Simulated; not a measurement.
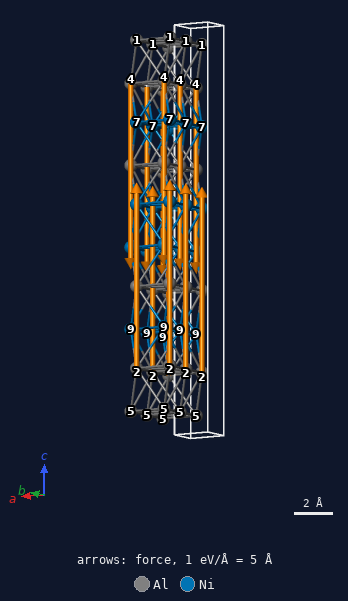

Starting geometry of a crystal of Al3Ni2 (a generated structure, set up in P-3m1) (coarse preliminary run) with the computed forces as orange arrows. The picture is a ball-and-stick view of the cell of the calculation, repeated 2 × 3 × 1 with one cell outlined, seen from a free direction.

Theory: DFT PBE, scalar-relativistic, plane waves, PAW.

Input file:
```yaml
crystal:
  lattice:
    - [2.66402218, 0.0, 0.0]
    - [-1.33201109, 2.30711088, 0.0]
    - [0.0, 0.0, 21.78811522]
  atoms:
    - { symbol: Al, position: [0.33333333, 0.66666667, 0.95] }
    - { symbol: Al, position: [0.33333333, 0.66666667, 0.15] }
    - { symbol: Al, position: [0.33333333, 0.66666667, 0.35] }
    - { symbol: Al, position: [0.66666667, 0.33333333, 0.85] }
    - { symbol: Al, position: [0.66666667, 0.33333333, 0.05] }
    - { symbol: Al, position: [0.66666667, 0.33333333, 0.65] }
    - { symbol: Ni, position: [0.33333333, 0.66666667, 0.75], spin: -2.0 }
    - { symbol: Ni, position: [0.33333333, 0.66666667, 0.55], spin: -2.0 }
    - { symbol: Ni, position: [0.66666667, 0.33333333, 0.25], spin: -2.0 }
    - { symbol: Ni, position: [0.66666667, 0.33333333, 0.45], spin: 2.0 }
basis:
  ecutwfc: 420
kpoints:
  mp_grid: { grid: [6, 6, 1] }
hamiltonian:
  xc: pbe
scf:
  occupations: { method: gaussian, width: 0.1 }
  lower_state_search: "off"
output:
  forces: true
  stress: true
  eigenvalues: true
  populations: true
magnetization:
  spin_polarized: true
relax:
  adjacent_minimum: "off"
  f_tol: 0.04
  max_steps: 70
  cell: { stress_tol: 0.4 }
```

Run as
```bash
dft run input.yaml --threads 4 --pin off --max-ram 8192MiB --backend cpu --events-out ev --progress --plain --runs-dir out
```

Q: What follows when this structure is relaxed?

A: It isn't relaxed: the largest force vector, on Al atoms, is 1.98 eV/Å. The final displacements follow the starting forces only in part (cosine between the two patterns 0.76). The largest moves relative to the cell, 0.58 Å, are those of Al2 and Al4. Al4 goes along −c. Largest moves by element: Al 0.58 Å, Ni 0.41 Å. The drawn cell changes as follows: a = b 2.664 → 2.756 Å (+3.5 %), c 21.788 → 20.660 Å (−5.2 %); the volume changes by +1.5 %. Near-neighbour distances that change, for instance: Al1–Al5 2.667 → 3.034 Å, Al3–Ni10 2.667 → 2.454 Å, Al1–Al4 2.667 → 2.867 Å, Al2–Ni9 2.667 → 2.479 Å. The space group stays P-3m1 (No. 164). Over 5 accepted moves (6 points after the start) the energy falls by 168 meV per atom. Largest force component: 2 eV/Å at the start, 0.011 eV/Å at the end. The pressure goes from 0.58 to −0.05 GPa. The SCF was repeated once at an unchanged geometry on a basis and grid sized afresh for the cell, which shifted the energy by 0.2 meV per atom at most. The program noted that the starting moments weren't kept. The run took 79 s on 4 threads of Arm Neoverse N1 (shared host), peak memory 0.53 GiB.

Limits of the set-up: the k-point mesh may be coarse for a cell with partly filled bands.
